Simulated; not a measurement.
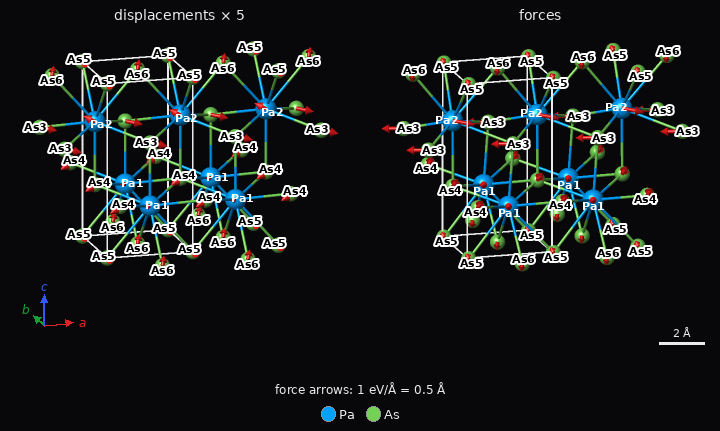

Left: a crystal of PaAs₂ (built on the UAs2 type), with red arrows for the displacements applied to it (without the part that the change of the cell carries along). Right: the displaced structure with the computed forces. Besides, the cell is strained by −0.1 % along [0 1 −2], −0.7 % roughly along [1 −2 0], −1.2 % along [2 1 0] (volume −2.0 %). A ball-and-stick model of the cell of the calculation, repeated 2 × 1 × 1 with one cell outlined, seen slightly off an axis.

Level of theory: DFT PBE, scalar-relativistic, plane waves, PAW. Settings: plane-wave cutoff 420 eV; k-point mesh 8 × 8 × 4; occupations gaussian; smearing width 0.05 eV; collinear spin.

Question: How do the forces relate to the distortion?

Answer: Atoms are displaced by up to 0.16 Å (root mean square over those that move 0.12 Å) relative to the cell: As3 0.16 Å roughly along [2 −1 0], Pa2 0.12 Å roughly along [−3 1 1]. No relaxation follows. The energy rises by 72.7 meV per atom. The pressure goes from 0.0 to 4.1 GPa. The principal stresses (compression positive) are 5.9 GPa roughly along [1 −2 0], 4.9 GPa along [3 2 1], 1.4 GPa along [1 0 −1]. The largest force is 2.1 eV/Å, on As3, along [−2 1 0]. The forces mostly point back along the displacements (cosine −0.88). Near-neighbour distances before and after: As–Pa 2.912 → 2.673 to 3.153 Å, As–Pa 2.939 → 2.932 to 3.036 Å, As–Pa 3.041 → 2.947 to 3.139 Å. The space group (tolerance 0.01 Å) goes from P4/nmm (No. 129) to P1 (No. 1).

Wall-clock times with 6 atoms in the input: PBE fixed-volume relaxation, 49 s; PBE single point, 1.8 min. They ran on 4 threads of Arm Neoverse V2. Launch command: `dft run input.yaml --threads 4 --pin off --max-ram 8192MiB --backend cpu --events-out ev --progress --plain --runs-dir out`. The times give a sense of scale, and aren't a controlled comparison. The hosts were shared with other jobs. The program was a development build.
